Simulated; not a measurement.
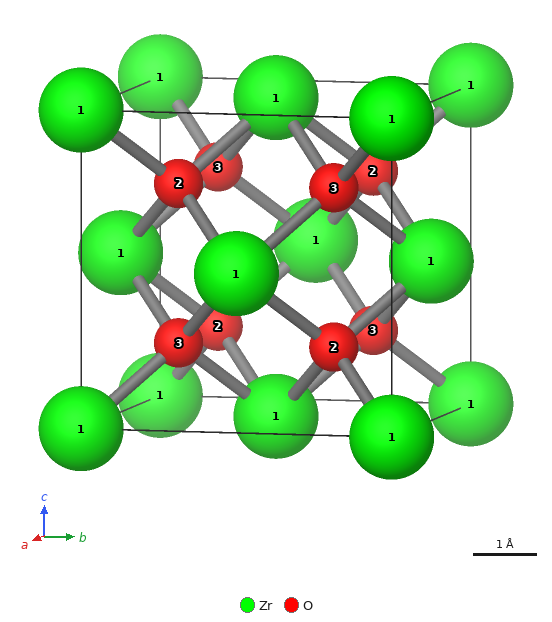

*The input geometry (ball-and-stick view of the cell 4 times as large as that of the calculation, set on its symmetry axes, seen slightly off an axis; atoms are numbered from 1 in the order of the input).*

**Geometry relaxation, with input and output: ZrO₂ (part 1 of 2)**

The run: geometry relaxation of ZrO₂ (3 atoms in the cell). Method and program: DFT, HSE06, plane waves, PAW, no spin polarisation (unnamed code).

The structure was built on a prototype by a generator. The geometry comes from this level: r2SCAN. Figures and captions count atoms from 1; the log counts them from 0 in places.

**Log**
```
Engine: dft, x86_64-unknown-linux-gnu
Pseudopotentials: kind: paw
Pseudopotential: Zr, paw, valence charge 12, recommended cutoff 420 eV (normal), Zr.paw
Pseudopotential: O, paw, valence charge 6, recommended cutoff 420 eV (normal), O.paw
Functional definition: HSE06
  parameter a = 0.25
  parameter omega = 0.11/bohr
  exchange = pbe_x - a*pbe_x_sr(omega) + a*exact_x_sr(omega)
  correlation = pbe_c
Crystal: 3 atoms, lattice volume = 32.957 Å³
Basis set: ecut = 420 eV, 645 PW (Γ), exchange–correlation on 50×50×50 points (8 copies of the dense FFT grid, shifted against one another)
Bands: 16, of which v1, the nominal top of the filled ones, is band 12 counted from 1 (11 counted from 0)
Symmetry: 48 space group operations
Space group: Fm-3m (ITA 225), of the structure as read, at distance tolerance 3.2e-5 Å
k-points: 16 of 216
Non-local potential: Zr, projectors of the file, l = 0: 3, l = 1: 2, l = 2: 2, l = 3: 2
Non-local potential: O, projectors of the file, l = 0: 2, l = 1: 2, l = 2: 1
PAW form: soft (Blöchl's): semilocal exchange-correlation on the pseudo side does not see the compensation charge
PAW frozen core: Zr, regenerated for the run's functional, and the local potential with it (the file was generated under x = pbe(κ = 0.804, μ = 0.2195149727645171), c = pbe(β = 0.06672455060314922))
PAW frozen core: O, regenerated for the run's functional, and the local potential with it (the file was generated under x = pbe(κ = 0.804, μ = 0.2195149727645171), c = pbe(β = 0.06672455060314922))
PAW one-centre angular grid: Zr, 590 points (default); XC on 64 Gauss nodes
PAW one-centre angular grid: O, 110 points (default); XC on 96 Gauss nodes
Initial density: superposition of atomic densities (neutral atoms: chi_scale 0, normalization atom), corrected by the library's trained network
Initial wavefunctions: pseudopotential atomic-orbital guess
Functional: x = pbe(κ = 0.804, μ = 0.2195149727645171), c = pbe(β = 0.06672455060314922), warm-up for x = pbe(κ = 0.804, μ = 0.2195149727645171) + 0.25 (exact − pbe) at short range (hse, ω = 0.20786987370883472 Å⁻¹), c = pbe(β = 0.06672455060314922); HSE06 as pw.x's `hse` composes it (authors' and Libxc's form: `xc: wpbeh`)
SCF iter   1: F=—  HF=-5323.815411 eV  |F-HF|=—  |Δ(HF+E_count)|=         —  Δρ=2.86e-3  dr2=2.08e-3  ethr=1.77e-3  ⟨swp⟩=5.3  Hψ=1084  notcnv=0
preconditioner: auto → none  [insulator: Δε(μ)=3.405 eV  Ē_g=17.275 eV  σ=0.020 eV  W_gap=1.00  n_scr=14 (ndim 8)  ℏωp=30.3 eV  f_vac=0.022  D(μ)=0.00/eV (n_scr^D=0)]
SCF iter   2: F=-5323.814818 eV  HF=-5323.815648 eV  |F-HF|=8.30e-4  |Δ(HF+E_count)|=   2.37e-4  Δρ=1.96e-3  dr2=1.04e-3  ethr=8.65e-6  ⟨swp⟩=4.3  Hψ=823  notcnv=0  defer=2
SCF 1 stopped early in 2 iterations: F = -5323.814818 eV  dr2 = 1.04e-3
  greatest PAW one-centre occupation: 0.995 electrons in one spin orbital (limit 2), on the Zr atom at site 0 (counted from 0), in its partial waves of l = 0
Initial density: handed on by an earlier stage of this run
Initial wavefunctions: those handed on with the density
Functional: x = pbe(κ = 0.804, μ = 0.2195149727645171) + 0.25 (exact − pbe) at short range (hse, ω = 0.20786987370883472 Å⁻¹), c = pbe(β = 0.06672455060314922); HSE06 as pw.x's `hse` composes it (authors' and Libxc's form: `xc: wpbeh`)
Exchange kernel: α = 0.2500, screened, ω = 0.2079 Å⁻¹, Wigner–Seitz truncation, v(0) = 1045.7138 eV·Å³, q-mesh 6×6×6, nearest image of the exchange supercell L = 21.59 Å, pair-density grid 15×15×15, without the augmentation charges, whose exchange is taken in its separable form by FFT convolution over the k-point mesh (sized by the pseudopotential files, 20×20×20 at the most), smooth part of the exact exchange by density-matrix convolution
Frozen-core exchange: fock
SCF iter   1: F=—  HF=-5326.027315 eV  |F-HF|=—  |Δ(HF+E_count)|=         —  Δρ=1.33e-2  dr2=9.15e-2  ethr=4.34e-5  ⟨swp⟩=5.0  Hψ=985  notcnv=0
preconditioner: auto → none  [insulator: Δε(μ)=5.288 eV  Ē_g=19.882 eV  σ=0.020 eV  W_gap=1.00  n_scr=14 (ndim 8)  ℏωp=30.3 eV  f_vac=0.022  D(μ)=0.00/eV (n_scr^D=0)]
SCF iter   2: F=—  HF=-5326.000361 eV  |F-HF|=—  |Δ(HF+E_count)|=   2.70e-2  Δρ=1.02e-2  dr2=1.78e-2  ethr=4.34e-5  ⟨swp⟩=4.1  Hψ=894  notcnv=0
SCF iter   3: F=—  HF=-5326.009356 eV  |F-HF|=—  |Δ(HF+E_count)|=   8.99e-3  Δρ=3.73e-3  dr2=3.78e-3  ethr=4.34e-5  ⟨swp⟩=4.0  Hψ=679  notcnv=0
SCF iter   4: F=—  HF=-5326.008008 eV  |F-HF|=—  |Δ(HF+E_count)|=   1.35e-3  Δρ=1.45e-3  dr2=5.57e-4  ethr=1.49e-5  ⟨swp⟩=3.2  Hψ=553  notcnv=0
SCF iter   5: F=—  HF=-5326.009339 eV  |F-HF|=—  |Δ(HF+E_count)|=   1.33e-3  Δρ=1.37e-3  dr2=5.90e-4  ethr=1.51e-6  ⟨swp⟩=4.1  Hψ=664  notcnv=0
iter 6 solved again at ethr=1.68e-8 eV; its pass at ethr=1.51e-6 eV (dr2=4.04e-6 eV) is discarded
SCF iter   6: F=-5326.009163 eV  HF=-5326.009167 eV  |F-HF|=3.70e-6  |Δ(HF+E_count)|=   1.72e-4  Δρ=1.71e-4  dr2=5.04e-6  ethr=1.68e-8  ⟨swp⟩=3.1  Hψ=1147  notcnv=0
SCF 2 stopped early in 6 iterations: F = -5326.009163 eV  dr2 = 5.04e-6
[... from here on the iterations of each SCF are left out, up to the last one ...]
hybrid outer 1: dexx = +1.617e-2 eV, tail = 2.61e-5 eV
Exchange kernel: α = 0.2500, screened, ω = 0.2079 Å⁻¹, Wigner–Seitz truncation, v(0) = 1045.7138 eV·Å³, q-mesh 6×6×6, nearest image of the exchange supercell L = 21.59 Å, pair-density grid 15×15×15, without the augmentation charges, whose exchange is taken in its separable form by FFT convolution over the k-point mesh (sized by the pseudopotential files, 20×20×20 at the most), smooth part of the exact exchange by density-matrix convolution
Frozen-core exchange: fock
preconditioner: auto → none  [insulator: Δε(μ)=4.981 eV  Ē_g=19.753 eV  σ=0.020 eV  W_gap=1.00  n_scr=14 (ndim 8)  ℏωp=30.3 eV  f_vac=0.027  D(μ)=0.00/eV (n_scr^D=0)]
SCF 3 stopped early in 6 iterations: F = -5326.009083 eV  dr2 = 5.69e-11
hybrid outer 2: dexx = +7.269e-7 eV, tail = 4.26e-9 eV, Δε = 2.04e-3 eV (about 2.95e-5 eV left of the loop's levels)
Exchange kernel: α = 0.2500, screened, ω = 0.2079 Å⁻¹, Wigner–Seitz truncation, v(0) = 1045.7138 eV·Å³, q-mesh 6×6×6, nearest image of the exchange supercell L = 21.59 Å, pair-density grid 15×15×15, without the augmentation charges, whose exchange is taken in its separable form by FFT convolution over the k-point mesh (sized by the pseudopotential files, 20×20×20 at the most), smooth part of the exact exchange by density-matrix convolution
Frozen-core exchange: fock
preconditioner: auto → none  [insulator: Δε(μ)=4.980 eV  Ē_g=19.753 eV  σ=0.020 eV  W_gap=1.00  n_scr=14 (ndim 8)  ℏωp=30.3 eV  f_vac=0.027  D(μ)=0.00/eV (n_scr^D=0)]
SCF 4 converged in 3 iterations: F = -5326.009083 eV  dr2 = 1.21e-11
  Residual-converged pass: ⟨swp⟩=4.0  Hψ=770  notcnv=0  max |occ|·‖R‖ = 9.4e-9 eV (tolerance 1.0e-8 eV)  dr2=1.24e-11  dr2_onsite=6.34e-13  max |Δocc| = 0.0e0
hybrid outer 3: dexx = +3.288e-10 eV, tail = 2.78e-11 eV, Δε = 3.85e-5 eV (about 2.63e-6 eV left of the loop's levels)
relax step   1: F+E_penalty+E_count = -5326.00908329 eV  Δ(F+E_penalty+E_count) = +0.000e0 eV  max|allowed force component| = 3.084e-18 eV/Å  Δτ_max = 0.0000 Å  P = -2.976 GPa  Ω = 32.957 Å³  (17 SCF iters, accepted)
Crystal: 3 atoms, lattice volume = 32.497 Å³
Basis set: ecut = 420 eV, 609 PW (Γ), exchange–correlation on 50×50×50 points (8 copies of the dense FFT grid, shifted against one another)
Exchange kernel: α = 0.2500, screened, ω = 0.2079 Å⁻¹, Wigner–Seitz truncation, v(0) = 1045.6432 eV·Å³, q-mesh 6×6×6, nearest image of the exchange supercell L = 21.49 Å, pair-density grid 15×15×15, without the augmentation charges, whose exchange is taken in its separable form by FFT convolution over the k-point mesh (sized by the pseudopotential files, 20×20×20 at the most), smooth part of the exact exchange by density-matrix convolution
Frozen-core exchange: fock
preconditioner: auto → none  [insulator: Δε(μ)=5.097 eV  Ē_g=19.893 eV  σ=0.020 eV  W_gap=1.00  n_scr=14 (ndim 8)  ℏωp=30.6 eV  f_vac=0.025  D(μ)=0.00/eV (n_scr^D=0)]
SCF 5 stopped early in 5 iterations: F = -5326.013697 eV  dr2 = 2.90e-6
hybrid outer 1: dexx = +6.255e-3 eV, tail = 3.19e-5 eV
Exchange kernel: α = 0.2500, screened, ω = 0.2079 Å⁻¹, Wigner–Seitz truncation, v(0) = 1045.6432 eV·Å³, q-mesh 6×6×6, nearest image of the exchange supercell L = 21.49 Å, pair-density grid 15×15×15, without the augmentation charges, whose exchange is taken in its separable form by FFT convolution over the k-point mesh (sized by the pseudopotential files, 20×20×20 at the most), smooth part of the exact exchange by density-matrix convolution
Frozen-core exchange: fock
preconditioner: auto → none  [insulator: Δε(μ)=5.027 eV  Ē_g=19.864 eV  σ=0.020 eV  W_gap=1.00  n_scr=14 (ndim 8)  ℏωp=30.6 eV  f_vac=0.027  D(μ)=0.00/eV (n_scr^D=0)]
SCF 6 converged in 6 iterations: F = -5326.013789 eV  dr2 = 2.05e-11
  Residual-converged pass: ⟨swp⟩=4.4  Hψ=827  notcnv=0  max |occ|·‖R‖ = 9.8e-9 eV (tolerance 1.0e-8 eV)  dr2=2.08e-11  dr2_onsite=8.54e-13  max |Δocc| = 0.0e0
hybrid outer 2: dexx = +5.304e-7 eV, tail = 1.82e-8 eV, Δε = 1.81e-3 eV (about 4.51e-5 eV left of the loop's levels)
Exchange kernel: α = 0.2500, screened, ω = 0.2079 Å⁻¹, Wigner–Seitz truncation, v(0) = 1045.6432 eV·Å³, q-mesh 6×6×6, nearest image of the exchange supercell L = 21.49 Å, pair-density grid 15×15×15, without the augmentation charges, whose exchange is taken in its separable form by FFT convolution over the k-point mesh (sized by the pseudopotential files, 20×20×20 at the most), smooth part of the exact exchange by density-matrix convolution
Frozen-core exchange: fock
preconditioner: auto → none  [insulator: Δε(μ)=5.026 eV  Ē_g=19.864 eV  σ=0.020 eV  W_gap=1.00  n_scr=14 (ndim 8)  ℏωp=30.6 eV  f_vac=0.027  D(μ)=0.00/eV (n_scr^D=0)]
SCF 7 converged in 4 iterations: F = -5326.013790 eV  dr2 = 1.62e-12
  Residual-converged pass: ⟨swp⟩=4.6  Hψ=769  notcnv=0  max |occ|·‖R‖ = 9.4e-9 eV (tolerance 1.0e-8 eV)  dr2=7.69e-13  dr2_onsite=1.64e-13  max |Δocc| = 0.0e0
hybrid outer 3: dexx = +3.162e-10 eV, tail = 9.70e-12 eV, Δε = 2.20e-5 eV (about 6.43e-7 eV left of the loop's levels), ΔF = 3.18e-18 eV/Å (tail 1.06e-18)
relax step   2: F+E_penalty+E_count = -5326.01378955 eV  Δ(F+E_penalty+E_count) = -4.706e-3 eV  max|allowed force component| = 5.252e-18 eV/Å  Δτ_max = 0.0000 Å  P = +0.734 GPa  Ω = 32.497 Å³  energy of the carried Pulay correction = +1.427e-3 eV  (15 SCF iters, accepted)
Crystal: 3 atoms, lattice volume = 32.587 Å³
Exchange kernel: α = 0.2500, screened, ω = 0.2079 Å⁻¹, Wigner–Seitz truncation, v(0) = 1045.6573 eV·Å³, q-mesh 6×6×6, nearest image of the exchange supercell L = 21.51 Å, pair-density grid 15×15×15, without the augmentation charges, whose exchange is taken in its separable form by FFT convolution over the k-point mesh (sized by the pseudopotential files, 20×20×20 at the most), smooth part of the exact exchange by density-matrix convolution
Frozen-core exchange: fock
preconditioner: auto → none  [insulator: Δε(μ)=5.003 eV  Ē_g=19.836 eV  σ=0.020 eV  W_gap=1.00  n_scr=14 (ndim 8)  ℏωp=30.5 eV  f_vac=0.027  D(μ)=0.00/eV (n_scr^D=0)]
SCF 8 stopped early in 5 iterations: F = -5326.013708 eV  dr2 = 1.02e-7
hybrid outer 1: dexx = +2.403e-4 eV, tail = 1.20e-6 eV
Exchange kernel: α = 0.2500, screened, ω = 0.2079 Å⁻¹, Wigner–Seitz truncation, v(0) = 1045.6573 eV·Å³, q-mesh 6×6×6, nearest image of the exchange supercell L = 21.51 Å, pair-density grid 15×15×15, without the augmentation charges, whose exchange is taken in its separable form by FFT convolution over the k-point mesh (sized by the pseudopotential files, 20×20×20 at the most), smooth part of the exact exchange by density-matrix convolution
Frozen-core exchange: fock
preconditioner: auto → none  [insulator: Δε(μ)=5.017 eV  Ē_g=19.842 eV  σ=0.020 eV  W_gap=1.00  n_scr=14 (ndim 8)  ℏωp=30.5 eV  f_vac=0.027  D(μ)=0.00/eV (n_scr^D=0)]
SCF 9 converged in 4 iterations: F = -5326.013711 eV  dr2 = 1.98e-11
  Residual-converged pass: ⟨swp⟩=4.4  Hψ=837  notcnv=0  max |occ|·‖R‖ = 9.8e-9 eV (tolerance 1.0e-8 eV)  dr2=2.14e-11  dr2_onsite=1.53e-12  max |Δocc| = 0.0e0
hybrid outer 2: dexx = +1.886e-8 eV, tail = 7.08e-10 eV, Δε = 2.49e-4 eV (about 6.24e-6 eV left of the loop's levels)
Exchange kernel: α = 0.2500, screened, ω = 0.2079 Å⁻¹, Wigner–Seitz truncation, v(0) = 1045.6573 eV·Å³, q-mesh 6×6×6, nearest image of the exchange supercell L = 21.51 Å, pair-density grid 15×15×15, without the augmentation charges, whose exchange is taken in its separable form by FFT convolution over the k-point mesh (sized by the pseudopotential files, 20×20×20 at the most), smooth part of the exact exchange by density-matrix convolution
Frozen-core exchange: fock
SCF 10 converged in 2 iterations: F = -5326.013711 eV  dr2 = 2.20e-12
  Residual-converged pass: ⟨swp⟩=4.1  Hψ=787  notcnv=0  max |occ|·‖R‖ = 9.8e-9 eV (tolerance 1.0e-8 eV)  dr2=2.24e-12  dr2_onsite=6.72e-14  max |Δocc| = 0.0e0
hybrid outer 3: dexx = +9.464e-12 eV, tail = 4.79e-12 eV, Δε = 6.67e-6 eV (about 7.29e-7 eV left of the loop's levels), ΔF = 4.05e-18 eV/Å (tail 1.24e-5)
relax step   3: F+E_penalty+E_count = -5326.01371102 eV  Δ(F+E_penalty+E_count) = +7.853e-5 eV  max|allowed force component| = 6.361e-18 eV/Å  Δτ_max = 0.0000 Å  P = -0.012 GPa  Ω = 32.587 Å³  energy of the carried Pulay correction = +1.146e-3 eV  (11 SCF iters, accepted)
Basis set: ecut = 420 eV, 609 PW (Γ), exchange–correlation on 48×48×48 points (8 copies of the dense FFT grid, shifted against one another)
Exchange kernel: α = 0.2500, screened, ω = 0.2079 Å⁻¹, Wigner–Seitz truncation, v(0) = 1045.6573 eV·Å³, q-mesh 6×6×6, nearest image of the exchange supercell L = 21.51 Å, pair-density grid 15×15×15, without the augmentation charges, whose exchange is taken in its separable form by FFT convolution over the k-point mesh (sized by the pseudopotential files, 20×20×20 at the most), smooth part of the exact exchange by density-matrix convolution
Frozen-core exchange: fock
preconditioner: auto → none  [insulator: Δε(μ)=5.536 eV  Ē_g=21.066 eV  σ=0.020 eV  W_gap=1.00  n_scr=14 (ndim 8)  ℏωp=30.5 eV  f_vac=0.027  D(μ)=0.00/eV (n_scr^D=0)]
SCF 11 stopped early in 6 iterations: F = -5326.012611 eV  dr2 = 8.71e-10
hybrid outer 1: dexx = +9.455e-7 eV, tail = 5.60e-9 eV
Exchange kernel: α = 0.2500, screened, ω = 0.2079 Å⁻¹, Wigner–Seitz truncation, v(0) = 1045.6573 eV·Å³, q-mesh 6×6×6, nearest image of the exchange supercell L = 21.51 Å, pair-density grid 15×15×15, without the augmentation charges, whose exchange is taken in its separable form by FFT convolution over the k-point mesh (sized by the pseudopotential files, 20×20×20 at the most), smooth part of the exact exchange by density-matrix convolution
Frozen-core exchange: fock
preconditioner: auto → none  [insulator: Δε(μ)=5.017 eV  Ē_g=19.848 eV  σ=0.020 eV  W_gap=1.00  n_scr=14 (ndim 8)  ℏωp=30.5 eV  f_vac=0.027  D(μ)=0.00/eV (n_scr^D=0)]
SCF 12 converged in 2 iterations: F = -5326.012612 eV  dr2 = 5.95e-12
  Residual-converged pass: ⟨swp⟩=5.0  Hψ=880  notcnv=0  max |occ|·‖R‖ = 9.9e-9 eV (tolerance 1.0e-8 eV)  dr2=4.41e-12  dr2_onsite=2.30e-13  max |Δocc| = 0.0e0
hybrid outer 2: dexx = +7.020e-11 eV, tail = 1.50e-11 eV, Δε = 3.30e-5 eV (about 2.08e-6 eV left of the loop's levels)
relax step   4: F+E_penalty+E_count = -5326.01261150 eV  Δ(F+E_penalty+E_count) = +1.100e-3 eV  max|allowed force component| = 6.168e-18 eV/Å  Δτ_max = 0.0000 Å  P = -0.079 GPa  Ω = 32.587 Å³  stress off target by 7.89e-2 GPa  SCF on the basis re-selected at this cell (its energy is not comparable with the rows above)  (8 SCF iters)
basis re-selected at this cell: Δ(F+E_penalty+E_count) = +1.100e-3 eV, ΔP = -0.067 GPa vs the last step (what re-selecting the basis moved, of the pressure what is left beyond the Pulay correction that the steps carried, after the strain that the cell walked since its last selection, with what the two solves' SCF thresholds leave and, on support functions, any second-order correction that the steps lacked; it is no measure of the basis error at this ecutwfc). The dense FFT grid was sized anew with the basis: this SCF ran on 24×24×24 points, the steps before it on 25×25×25, so part of this shift can come from that change (see relax.cell in the input reference). This SCF's stress stands 7.89e-2 GPa from its target on what of the cell is left free (relax.cell.stress_tol is 5.00e-2 GPa) and its largest allowed force component is 6.17e-18 eV/Å (relax.f_tol is 5.00e-3 eV/Å): not within both, so this SCF does not close the relaxation
```

Timing: the HSE06 relaxation behind this (3 atoms in its input) took 27 s of wall time on 4 threads of Intel Xeon 6975P-C (Granite Rapids), with a peak memory of 1.2 GiB. Command: `dft run input.yaml --threads 4 --pin off --max-ram 7372MiB --backend cpu --events-out ev --progress --plain --runs-dir out`. The host was shared, so the time is rough. The unnamed code was a development build.
